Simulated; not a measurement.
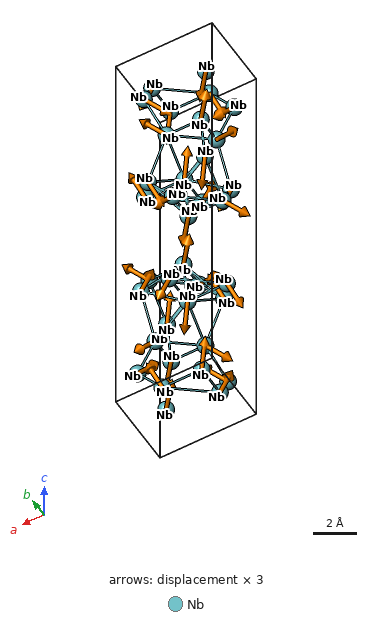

This is a relaxation of a crystal of Nb (built on the alpha-boron_166 type) (coarse preliminary run). The starting structure is drawn; orange arrows show the displacements (the part carried along by the change of the cell is left out), 3 times their true length.

A ball-and-stick model of the conventional cell (3 times the calculation's cell), seen from a free direction. Lengths and directions refer to the drawn axes.

Case: alpha-boron type (R-3m, No. 166).

These are results of DFT PBE, scalar-relativistic, plane waves, PAW, not measurements.

The input:
```yaml
crystal:
  lattice:
    - [3.4048582722, 1.96579584, 5.8066526585]
    - [-3.4048582722, 1.96579584, 5.8066526585]
    - [0.0, -3.93159168, 5.8066526585]
  atoms:
    - { symbol: Nb, position: [0.01019, 0.65361, 0.01019] }
    - { symbol: Nb, position: [0.01019, 0.01019, 0.65361] }
    - { symbol: Nb, position: [0.65361, 0.01019, 0.01019] }
    - { symbol: Nb, position: [0.98981, 0.34639, 0.98981] }
    - { symbol: Nb, position: [0.34639, 0.98981, 0.98981] }
    - { symbol: Nb, position: [0.98981, 0.98981, 0.34639] }
    - { symbol: Nb, position: [0.22118, 0.6306, 0.22118] }
    - { symbol: Nb, position: [0.22118, 0.22118, 0.6306] }
    - { symbol: Nb, position: [0.6306, 0.22118, 0.22118] }
    - { symbol: Nb, position: [0.77882, 0.3694, 0.77882] }
    - { symbol: Nb, position: [0.3694, 0.77882, 0.77882] }
    - { symbol: Nb, position: [0.77882, 0.77882, 0.3694] }
basis:
  ecutwfc: 420
kpoints:
  mp_grid: { grid: [3, 3, 3] }
hamiltonian:
  xc: pbe
scf:
  occupations: { method: gaussian, width: 0.1 }
  lower_state_search: "off"
output:
  forces: true
  stress: true
  eigenvalues: true
relax:
  adjacent_minimum: "off"
  f_tol: 0.04
  max_steps: 70
  cell: { stress_tol: 0.4 }
```

Question: What happened in the run?

Answer: The largest moves relative to the cell, 0.57 Å, are those of Nb1, Nb2, Nb3, Nb4, Nb5 and Nb6. Nb4 goes roughly along [−3 3 1]. The volume changes by +11.3 %, with a = b 6.810 → 5.520 Å (−18.9 %), c 17.420 → 29.504 Å (+69.4 %). Some distances before and after: Nb1–Nb7 2.493 → 4.735 Å, Nb1–Nb2 4.382 → 2.746 Å, Nb10–Nb11 4.022 → 2.786 Å, Nb1–Nb4 2.314 → 2.746 Å. New near contacts form: Nb10–Nb11 (4.02 → 2.79 Å), Nb10–Nb12 (4.02 → 2.79 Å), Nb11–Nb12 (4.02 → 2.79 Å), Nb1–Nb2 (4.38 → 2.75 Å). Near contacts open: Nb1–Nb7 (2.49 → 4.74 Å), Nb2–Nb8 (2.49 → 4.74 Å), Nb3–Nb9 (2.49 → 4.74 Å), Nb4–Nb10 (2.49 → 4.74 Å). Bond angles that change, for instance: Nb4–Nb8–Nb10 60.1° → 111.7°, Nb10–Nb8–Nb11 108.9° → 58.0°, Nb11–Nb1–Nb12 107.0° → 58.6°. The space group stays R-3m (No. 166). After 24 accepted moves (31 points after the start) the energy has fallen by 1308 meV per atom. The largest force component goes from 3.9 to 0.03 eV/Å. The pressure goes from 45.78 to 0.04 GPa. The line search rejected the trial steps at points 8, 9, 13, 25 of the run, counted from 0. The SCF was repeated 3 times at an unchanged geometry on a basis and grid sized afresh for the cell, which shifted the energy by 103 meV per atom at most.

Run time: the PBE cell relaxation behind this (12 atoms in its input) took 10 min on one thread (processor not recorded). The program was a development build.
